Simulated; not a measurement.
**TiSe: density, localisation and related maps**

Input

```
crystal:
  lattice:
    - [3.40340081, 0.0, 0.0]
    - [0.0, 3.40340081, 0.0]
    - [0.0, 0.0, 3.40340081]
  atoms:
    - { symbol: Ti, position: [0.009671, 0.00206, -0.00275] }
    - { symbol: Se, position: [0.487821, 0.501702, 0.500273] }
hamiltonian:
  xc: pbe
  pseudopotentials: { kind: paw }
kpoints:
  mp_grid: { grid: [8, 8, 8] }
scf:
  occupations: { method: fermi_dirac, width: 0.05 }
output:
  forces: true
  stress: true
  eigenvalues: true
  write_density: true
  write_potential: true
  elf: true
  volumetric_format: npy
```

Launched as:

```sh
dft run input.yaml --threads 2 --pin off --max-ram 5632MiB --backend cpu --events-out ev --progress --plain --runs-dir out
```

Below, planes, directions and counts refer to the conventional cell (a = 3.40 Å, b = 3.40 Å, c = 3.40 Å, α = 90.00°, β = 90.00°, γ = 90.00°).

Space group Pm (the run itself found P1); a generated structure, not necessarily the stable one; built by placing these elements on a known structure type; changed on purpose from its base cell (atoms moved at random by about 0.05 A); computed pressure about −14 GPa in this cell.

Method: Kohn-Sham DFT of a periodic cell, PBE, built-in PAW.

Core electrons are frozen (PAW), and the valence fields are smoothed inside the atomic spheres.

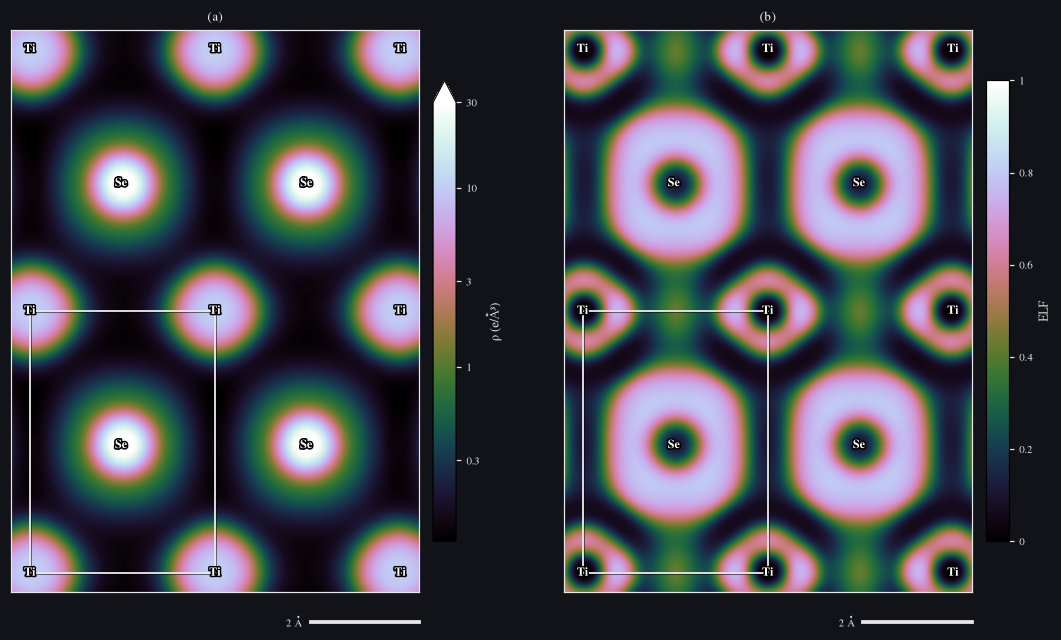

Figure 1. (a) valence charge density (pseudo); (b) ELF on the (101) plane of the conventional cell.

Question: Describe what can be read from this map.

Answer:
- Atoms in the plane: Ti and Se.
- Ti–Se (2.90 Å): the density is about 0.21 e/Å³ at the midpoint, with its minimum of 0.18 e/Å³ about 1.2 Å from Ti; the ELF is about 0.40 at the midpoint.
- Ti–Se (3.00 Å): the density is about 0.18 e/Å³ at the midpoint, with its minimum of 0.15 e/Å³ about 1.3 Å from Ti; the ELF is about 0.35 at the midpoint.
- Between the atoms the lowest density in this plane is 0.11 e/Å³.
- The features right at Ti lie inside the PAW spheres, where the map follows smoothed inner orbitals and isn't to be read closely.

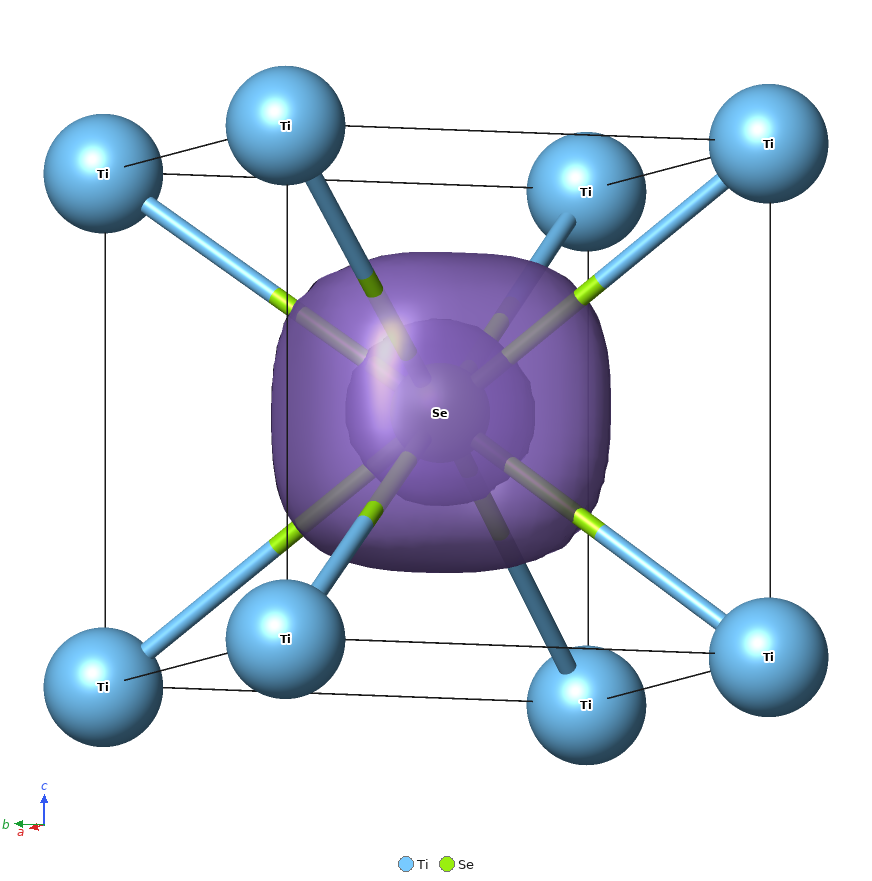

Figure 2. Isosurface of the ELF at 0.7 (purple), seen at an oblique angle. Only the valence region is drawn (cores and ρ < 0.01 e/Å³ removed). Sticks mark near contacts.

Question: Identify the bonds, lone pairs and shells in this picture.

Answer: The surface consists of one region wrapped around Se (its valence shell), counted in one cell of 2 atoms. Regions shared between cells count once. Along the contacts the grid gives the following. Ti–Se (2.98 Å): the ELF is about 0.40 at the midpoint.

Question: Does the calculation give a band gap?

Answer: It has no gap at the Fermi level in this calculation; for some compounds with open d or f shells that is a failure of the functional, or of the magnetic order tried, and not a property.
